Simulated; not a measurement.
**Band-structure calculation, with input and output: BN (part 2 of 2)**

Continued. System: BN (P6₃mc, 4 atoms in the cell). Method: DFT, HSE06, plane waves, PAW, no spin polarisation; cutoff 420 eV, 9×9×4 k-mesh, fixed occupations. The structure was built on a prototype by a generator. The geometry comes from this level: r2SCAN (a point of a series of strains).

Geometry of the input (Å; fractional positions):
```
2.5439  0.0000  0.0000
-1.2720  2.2031  0.0000
0.0000  0.0000  4.2078
B  0.3333  0.6667  0.0002
B  0.6667  0.3333  0.5002
N  0.3333  0.6667  0.3748
N  0.6667  0.3333  0.8748
```

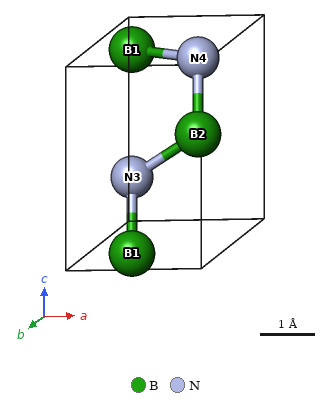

*The structure (ball-and-stick view of the cell of the calculation, seen at an oblique angle; atoms are numbered from 1 in the order of the input).*

Output, continued
```
SCF iter   1: F=—  HF=-1084.833556 eV  |F-HF|=—  |Δ(HF+E_count)|=         —  Δρ=9.24e-3  dr2=1.05e-2  ethr=8.59e-6  ⟨swp⟩=6.2  Hψ=2329  notcnv=0
preconditioner: auto → none  [insulator: Δε(μ)=6.500 eV  Ē_g=20.785 eV  n_scr=2 (ndim 8)  ℏωp=30.6 eV  f_vac=0.000]
SCF iter   2: F=—  HF=-1084.829586 eV  |F-HF|=—  |Δ(HF+E_count)|=   3.97e-3  Δρ=4.28e-3  dr2=1.68e-3  ethr=8.59e-6  ⟨swp⟩=3.1  Hψ=1534  notcnv=0
SCF iter   3: F=—  HF=-1084.832992 eV  |F-HF|=—  |Δ(HF+E_count)|=   3.41e-3  Δρ=1.47e-3  dr2=3.93e-4  ethr=8.59e-6  ⟨swp⟩=3.1  Hψ=1225  notcnv=0
iter 4 solved again at ethr=8.34e-8 eV; its pass at ethr=2.42e-6 eV (dr2=1.34e-5 eV) is discarded
SCF iter   4: F=—  HF=-1084.832863 eV  |F-HF|=—  |Δ(HF+E_count)|=   1.29e-4  Δρ=2.80e-4  dr2=1.61e-5  ethr=8.34e-8  ⟨swp⟩=2.6  Hψ=2292  notcnv=0
SCF iter   5: F=—  HF=-1084.832889 eV  |F-HF|=—  |Δ(HF+E_count)|=   2.60e-5  Δρ=1.28e-4  dr2=2.75e-6  ethr=8.31e-8  ⟨swp⟩=3.1  Hψ=1309  notcnv=0
SCF iter   6: F=-1084.832889 eV  HF=-1084.832889 eV  |F-HF|=5.30e-8  |Δ(HF+E_count)|=   6.62e-7  Δρ=3.61e-5  dr2=3.60e-7  ethr=1.60e-8  ⟨swp⟩=2.0  Hψ=1080  notcnv=0
SCF 2 stopped early in 6 iterations: F = -1084.832889 eV  dr2 = 3.60e-7
  Residual-converged pass: ⟨swp⟩=3.0  Hψ=1188  notcnv=0  max |occ|·‖R‖ = 6.1e-6 eV (tolerance 6.7e-6 eV)  dr2=3.55e-7  dr2_onsite=4.75e-9  max |Δocc| = 0.0e0
  greatest PAW one-centre occupation: 0.791 electrons in one spin orbital (limit 2), on the N atom at site 2 (counted from 0), in its partial waves of l = 0
hybrid outer 1: dexx = +4.402e-3 eV, tail = 1.10e-5 eV
Exchange kernel: α = 0.2500, screened, ω = 0.2079 Å⁻¹, Wigner–Seitz truncation, v(0) = 1043.8992 eV·Å³, q-mesh 9×9×4, nearest image of the exchange supercell L = 16.83 Å, pair-density grid 12×12×20, without the augmentation charges, whose exchange is taken in its separable form by FFT convolution over the k-point mesh (sized by the pseudopotential files, 15×15×30 at the most), smooth part of the exact exchange by density-matrix convolution in up to 1.68 GiB of GPU memory as planned if the GPU has room (build and FFT work areas not counted)
Frozen-core exchange: fock
SCF iter   1: F=—  HF=-1084.832943 eV  |F-HF|=—  |Δ(HF+E_count)|=         —  Δρ=5.06e-5  dr2=5.38e-7  ethr=3.45e-7  ⟨swp⟩=3.0  Hψ=1233  notcnv=0
preconditioner: auto → none  [insulator: Δε(μ)=6.530 eV  Ē_g=20.782 eV  n_scr=2 (ndim 8)  ℏωp=30.6 eV  f_vac=0.000]
SCF iter   2: F=—  HF=-1084.832943 eV  |F-HF|=—  |Δ(HF+E_count)|=   1.12e-7  Δρ=9.58e-6  dr2=2.25e-8  ethr=2.50e-9  ⟨swp⟩=3.1  Hψ=1403  notcnv=0
SCF iter   3: F=—  HF=-1084.832943 eV  |F-HF|=—  |Δ(HF+E_count)|=   1.22e-7  Δρ=5.11e-6  dr2=5.11e-9  ethr=3.60e-11  ⟨swp⟩=4.1  Hψ=1621  notcnv=0  defer=3
SCF iter   4: F=-1084.832943 eV  HF=-1084.832943 eV  |F-HF|=1.27e-11  |Δ(HF+E_count)|=   2.02e-9  Δρ=6.91e-7  dr2=1.75e-10  ethr=2.81e-11  ⟨swp⟩=3.0  Hψ=1239  notcnv=0
SCF 3 converged in 4 iterations: F = -1084.832943 eV  dr2 = 1.75e-10
  Residual-converged pass: ⟨swp⟩=3.0  Hψ=1116  notcnv=0  max |occ|·‖R‖ = 6.3e-7 eV (tolerance 6.3e-7 eV)  dr2=1.74e-10  dr2_onsite=3.84e-12  max |Δocc| = 0.0e0
  greatest PAW one-centre occupation: 0.791 electrons in one spin orbital (limit 2), on the N atom at site 3 (counted from 0), in its partial waves of l = 0
hybrid outer 2: dexx = +1.603e-7 eV, tail = 3.55e-9 eV, Δε = 1.81e-3 eV (about 3.43e-5 eV left of the loop's levels), ΔF = 1.61e-4 eV/Å (tail 4.19e-5)
NSCF: frozen V_eff on 7 k-points
hybrid SCF converged: 2 outer / 10 inner (+2 warm-up), last move |dexx| = 1.60e-7 eV, tail = 3.55e-9 eV
Stability not checked: this state was not tested for a lower state beside it, because the functional holds exact exchange (a hybrid, or Hartree-Fock), whose exchange loop this test does not read (fock_operator; see scf.lower_state_search)
Free energy (F): -1084.832943 eV
Frozen-core exchange: fock
Harris-Foulkes:  -1084.832943 eV  (|F-HF|=1.27e-11)
Internal energy: -1084.832943 eV  (E = F + TS)
E sigma→0 (E₀):  -1084.832943 eV
Fermi energy:    10.510483 eV
--- Per-component energies (eV) ---
  E_band       = 27.897505
  E_kinetic    = 371.574792
  E_local      = -350.003179  (includes V_loc(G=0)·N_el)
  E_nonlocal   = 111.081548
  E_hartree    = 98.984988
  E_xc         = -151.438301
  E_vxc        = -186.490932  (∫ρ·V_xc dr)
  E_exx        = -39.136576  (= α·E_x^exact, valence–valence)
  E_paw        = -409.558127  (= ΣΔE_a)
  E_vpaw       = -37.961576  (= ΣTr[D̂ρ^β])
  E_aug_tail   = 0.000203  (compensation charges beyond the density's cutoff)
  E_ewald      = -716.268884
  E_core_change = -0.069406  (= ΣΔE_core)
  E_smearing   = -0.000000  (= −TS)
  E_closure    = -0.000000  (closes the sum)
  Σ components = -1084.832943   (vs F -1084.832943, Δ=0.00e0)
--- Forces (eV/Å), atoms counted from 1 ---
  atom   1  B      0.00000000    -0.00000000    -0.01168638
  atom   2  B     -0.00000000     0.00000000    -0.01168638
  atom   3  N     -0.00000000     0.00000000     0.01168726
  atom   4  N      0.00000000    -0.00000000     0.01168726
  max |Σ_I F_I| component: 1.76e-6 eV/Å
--- Stress (GPa, compression-positive) ---
       -4.275374       0.000000       0.000000
        0.000000      -4.275374      -0.000000
        0.000000       0.000000      -4.817059
  P = ⅓ Tr σ = -4.4559 GPa (-44.559 kbar)
--- Band table (eV; the first three rows and the last of 36) ---
  k-point 0: bands = ["-11.7942", "-7.3335", "-1.3680", "8.2104", "8.2104", "10.2442", "10.5105", "10.5105", "20.6137", "20.6137", "20.8635", "21.7488", "23.1124"]
  k-point 1: bands = ["-11.3921", "-8.5027", "0.5308", "8.2412", "8.4929", "8.4929", "10.1039", "10.1039", "21.0742", "21.0742", "21.4915", "21.7458", "23.6792"]
  k-point 2: bands = ["-10.2242", "-10.2242", "4.3050", "4.3050", "9.2392", "9.2392", "9.2392", "9.2392", "21.7385", "21.7385", "22.2617", "22.2617", "22.2617"]
  k-point 35: bands = ["-5.9310", "-5.9310", "0.8408", "0.8408", "2.1658", "2.1658", "7.2309", "7.2309", "21.5177", "21.5177", "22.3787", "22.3787", "27.1835"]
```

File bands.tsv
```
# k_distance	band_0	band_1	band_2	band_3	band_4	band_5	band_6	band_7	band_8	band_9	band_10	band_11	band_12
# fermi_ev = 10.510483
# lock_threshold_ev = 1e-6
# [0, 0, 0] at k_distance = 0.000000
# [0.5, 0, 0] at k_distance = 1.425971
# [0.3333333333, 0.3333333333, 0] at k_distance = 2.249256
# [0, 0, 0.5] at k_distance = 4.057187
# [0.5, 0, 0.5] at k_distance = 5.483158
# [0.3333333333, 0.3333333333, 0.5] at k_distance = 6.306443
# [0.1, 0, 0] at k_distance = 7.899111
# levels_relative_to = fermi_ev
# free_energy_ev = -1084.832943
# largest_residual_norms_ev = 9.564e-5 3.755e-4 4.234e-4 6.344e-4 2.351e-4 2.914e-4 1.796e-4 2.287e-4 5.726e-4 5.311e-4 7.375e-4 1.091e-3 4.652e-4
0.000000	-22.304671	-17.843989	-11.878477	-2.300049	-2.300049	-0.266243	0.000000	0.000000	10.103191	10.103191	10.353005	11.238351	12.601917
1.425971	-17.907553	-16.496927	-10.358229	-8.534978	-7.524689	-5.407956	-4.708982	-2.295014	8.169798	9.510636	12.447389	13.261703	14.984530
2.249256	-16.602152	-16.602152	-9.976769	-7.897099	-7.897099	-5.888628	-5.869694	-5.869694	6.529842	15.632532	15.632532	15.769473	16.617174
4.057187	-20.734635	-20.734635	-6.205450	-6.205450	-1.271300	-1.271300	-1.271300	-1.271300	11.228040	11.228040	11.751197	11.751197	11.751197
5.483158	-17.094313	-17.094313	-10.927568	-10.927568	-4.083833	-4.083833	-3.870229	-3.870229	8.072012	8.072012	11.699711	11.699711	16.459137
6.306443	-16.441479	-16.441479	-9.669646	-9.669646	-8.344684	-8.344684	-3.279583	-3.279583	11.007238	11.007238	11.868260	11.868260	16.673058
7.899111	-22.070075	-17.664696	-11.641883	-3.351939	-2.724708	-0.875950	-0.495777	-0.243549	9.719861	10.567909	10.710862	11.986224	13.301319
```

File rho_z.tsv
```
# z_ang	rho[e/angstrom^3]
# format = dft-planar-average/11
# lattice	2.543950000	0.000000000	0.000000000
# lattice	-1.271975000	2.203125326	0.000000000
# lattice	0.000000000	0.000000000	4.207815341
# sites	4
# site	5	0.000000000	1.468750217	0.000856143
# site	5	1.271975000	0.734375109	2.104763814
# site	7	0.000000000	1.468750217	1.577074610
# site	7	1.271975000	0.734375109	3.680982281
0.000000	7.272491e-1
0.140261	5.481259e-1
0.280521	4.254177e-1
0.420782	3.529653e-1
0.561042	3.196954e-1
0.701303	3.228191e-1
0.841563	3.679954e-1
0.981824	4.624904e-1
1.122084	6.104427e-1
1.262345	7.912646e-1
1.402605	9.620366e-1
1.542866	1.094359e0
1.683126	1.155408e0
1.823387	1.100858e0
1.963647	9.355682e-1
2.103908	7.272491e-1
2.244168	5.481259e-1
2.384429	4.254177e-1
2.524689	3.529653e-1
2.664950	3.196954e-1
2.805210	3.228191e-1
2.945471	3.679954e-1
3.085731	4.624904e-1
3.225992	6.104427e-1
3.366252	7.912646e-1
3.506513	9.620366e-1
3.646773	1.094359e0
3.787034	1.155408e0
3.927294	1.100858e0
4.067555	9.355682e-1
```

File v_z.tsv
```
# z_ang	v_es[eV]	v_tot[eV]
# format = dft-planar-average/11
# xc	hse06
# density_cutoff_ev	1680
# datasets	B=:simpson_from_first_knot:soft:fock:shift=0	N=:simpson_from_first_knot:soft:fock:shift=0
# lattice	2.543950000	0.000000000	0.000000000
# lattice	-1.271975000	2.203125326	0.000000000
# lattice	0.000000000	0.000000000	4.207815341
# sites	4
# site	5	0.000000000	1.468750217	0.000856143
# site	5	1.271975000	0.734375109	2.104763814
# site	7	0.000000000	1.468750217	1.577074610
# site	7	1.271975000	0.734375109	3.680982281
0.000000	-3.925026e0	-1.538312e1
0.140261	-1.024881e0	-1.164844e1
0.280521	2.086711e0	-7.630884e0
0.420782	5.441918e0	-3.573708e0
0.561042	8.627713e0	4.674111e-2
0.701303	1.072851e1	2.170345e0
0.841563	1.133511e1	2.587468e0
0.981824	1.009648e1	9.503461e-1
1.122084	7.206014e0	-2.691975e0
1.262345	3.509941e0	-7.182147e0
1.402605	-1.361774e-1	-1.152613e1
1.542866	-3.375618e0	-1.528022e1
1.683126	-5.790524e0	-1.799466e1
1.823387	-6.774664e0	-1.902940e1
1.963647	-6.046225e0	-1.806623e1
2.103908	-3.925026e0	-1.538312e1
2.244168	-1.024881e0	-1.164844e1
2.384429	2.086711e0	-7.630884e0
2.524689	5.441918e0	-3.573708e0
2.664950	8.627713e0	4.674111e-2
2.805210	1.072851e1	2.170345e0
2.945471	1.133511e1	2.587468e0
3.085731	1.009648e1	9.503461e-1
3.225992	7.206014e0	-2.691975e0
3.366252	3.509941e0	-7.182147e0
3.506513	-1.361774e-1	-1.152613e1
3.646773	-3.375618e0	-1.528022e1
3.787034	-5.790524e0	-1.799466e1
3.927294	-6.774664e0	-1.902940e1
4.067555	-6.046225e0	-1.806623e1
```

Key numbers

```tsv
quantity	value
outcome	converged
space group (tolerance 0.01 Å)	P6₃mc (186)
electrons treated	16
free energy	−1084.8329 eV
Fermi energy	10.510 eV
gap on the k-point mesh	6.53 eV
pressure	−4.46 GPa
largest force (length of the vector)	0.012 eV/Å
hardware	1 × NVIDIA H100 80GB HBM3, 2 threads of AMD EPYC (Zen 3), 288 GiB of memory available, shared host
wall time	13 s (CPU time 21 s)
peak memory	2 GiB
```

Remarks

Warnings of the run: the exchange loop's threshold is looser than advised for the stress; the SCF threshold is looser than advised for the printed stress.
